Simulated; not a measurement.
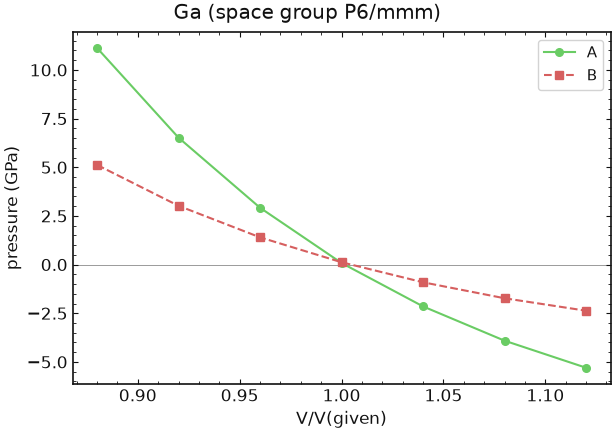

The plot gives the computed pressure against V/V(given), with one curve for each functional, for Ga (space group P6/mmm). The labels are replaced by letters. In alphabetical order the cases are: BLYP; LDA.

Computed with an electronic-structure code: plane-wave DFT, scalar-relativistic PAW made under PBE with cores redone for the functional, no dispersion; the given relaxed cell is scaled uniformly, energy at zero smearing counts from the unscaled cell, pressure at the given Fermi-Dirac smearing is positive in compression. All runs: no spin polarisation.

wave cutoff 420 eV; smearing width 0.1 eV.

Q: Which letter stands for which functional?

A: A: LDA; B: BLYP.

Time and hardware: 14 timed runs behind this took 2.5 to 4.4 s of wall time each (median 3.1 s), on 2 threads of Arm Neoverse V1 or Arm Neoverse V2. Shared hosts; development build.
